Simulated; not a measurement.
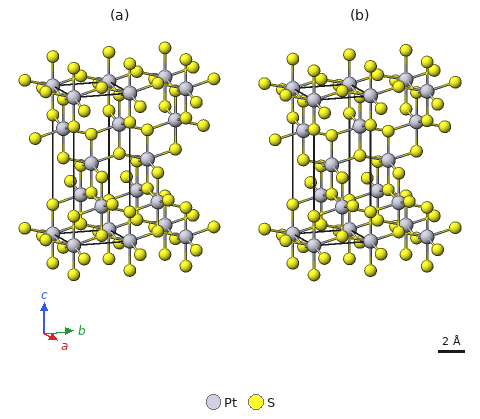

The structure of a crystal of PtS2 (built on the anatase type) before (left) and after (right) a relaxation, at one scale.

The picture is a ball-and-stick view of the conventional cell (2 times the calculation's cell), repeated 1 × 2 × 1 with one cell outlined, seen slightly off an axis. Lengths and directions refer to the drawn axes.

Computed with an electronic-structure code, DFT, r2SCAN+rVV10, plane waves, PAW. Set-up: plane-wave cutoff 500 eV; k-point mesh 8 × 8 × 8; occupations fermi dirac; smearing width 0.03 eV; no spin polarisation; cell and atoms relaxed; force threshold 0.01 eV/Å; at most 120 steps.

Q: What changed between the two?

A: The energy falls by 17.4 meV per cell of the calculation in 3 accepted moves (4 points after the start). The largest force component goes from 0.21 to 0.0019 eV/Å. The pressure goes from 0.88 to −0.01 GPa. At 1 point the geometry stayed and the basis and grid were re-selected for the new cell (energy shift of less than 0.05 meV per cell of the calculation at most each time). The largest moves relative to the cell, 0.046 Å, are those of S atoms. Pt stays in place. The drawn cell changes at constant volume: a = b 4.647 → 4.688 Å (+0.9 %), c 11.752 → 11.548 Å (−1.7 %). Some distances before and after: Pt–S 2.325 → 2.331 Å, Pt–S 2.403 → 2.409 Å. Bond angles that change, for instance: Pt–S–Pt 150.4° → 153.3°, S–Pt–S 150.4° → 153.3°. The space group stays I4_1/amd (No. 141).

Run time: the r2SCAN+rVV10 relaxation behind this (6 atoms in its input) needed 89 s on 2 threads of Arm Neoverse V1, with a peak memory of 0.99 GiB. Launch command: `dft run input.yaml --threads 2 --pin off --max-ram 2211MiB --backend cpu --events-out ev --progress --plain --runs-dir out`. The host was shared with other jobs. The program was a development build.
